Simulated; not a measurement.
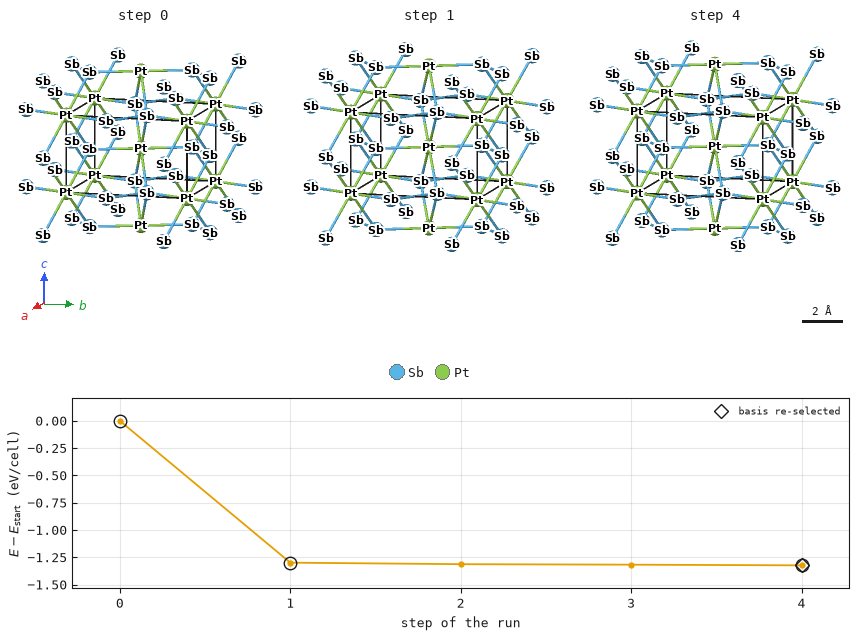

Frames of a relaxation of a crystal of Sb₂Pt (built on the marcasite_58 type) (coarse preliminary run), marked on the history of the run. A ball-and-stick model of the cell of the calculation, seen slightly off an axis.

Case: marcasite type (Pnnm, No. 58).

These are results of DFT PBE, scalar-relativistic, plane waves, PAW, not measurements. (plane-wave cutoff 420 eV; k-point mesh 4 × 4 × 4; occupations gaussian; smearing width 0.1 eV; no spin polarisation; cell and atoms relaxed; force threshold 0.04 eV/Å; at most 70 steps)

What happens along the run?

Answer. The largest moves relative to the cell, 0.10 Å, are those of Sb atoms. Pt stays in place. Cell: a 5.160 → 5.352 Å (+3.7 %), b 6.297 → 6.556 Å (+4.1 %), c 3.931 → 4.177 Å (+6.2 %). Volume +14.8 %. Some distances before and after: Sb–Sb 2.571 → 2.878 Å, Pt–Sb 2.615 → 2.719 Å, Pt–Sb 2.599 → 2.687 Å. Bond angles that change, for instance: Sb–Pt–Sb 97.5° → 100.3°, Sb–Pt–Sb 82.5° → 79.7°, Pt–Sb–Pt 97.5° → 100.3°. The space group stays Pnnm (No. 58). Over 3 accepted moves (4 points after the start) the energy falls by 1.323 eV per cell of the calculation. The largest force component goes from 1.6 to 0.0062 eV/Å. The pressure goes from 19.70 to −0.04 GPa. At 1 point the geometry stayed and the basis and grid were re-selected for the new cell (energy shift of 6.1 meV per cell of the calculation at most each time). Cost: 62 s on 1 thread of Intel(R) Xeon(R) Platinum 8375C CPU @ 2.90GHz (Ice Lake), on a shared host, peak memory 0.55 GiB. Energy changes below include the shifts from bases selected anew. From step 0 to 1: Sb atoms move most (0.12 Å), volume +15.2 %, energy −1.298 eV per cell of the calculation. From step 1 to 4: Sb atoms move most (0.02 Å), volume −0.3 %, energy −24.6 meV per cell of the calculation.

```
step  E − E(0), meV/atom  largest force component, eV/Å  pressure, GPa  volume, Å³/atom                      note
   0                0.00                         1.5838          19.70           21.288                          
   1             -216.38                         0.1739          -0.26           24.513                          
   2             -218.69                         0.1155          -0.12           24.477                          
   3             -219.46                         0.0063          -0.03           24.428                          
   4             -220.48                         0.0062          -0.04           24.428  same geometry, new basis
```

Limits of the set-up: the k-point mesh may be coarse for a cell with partly filled bands.
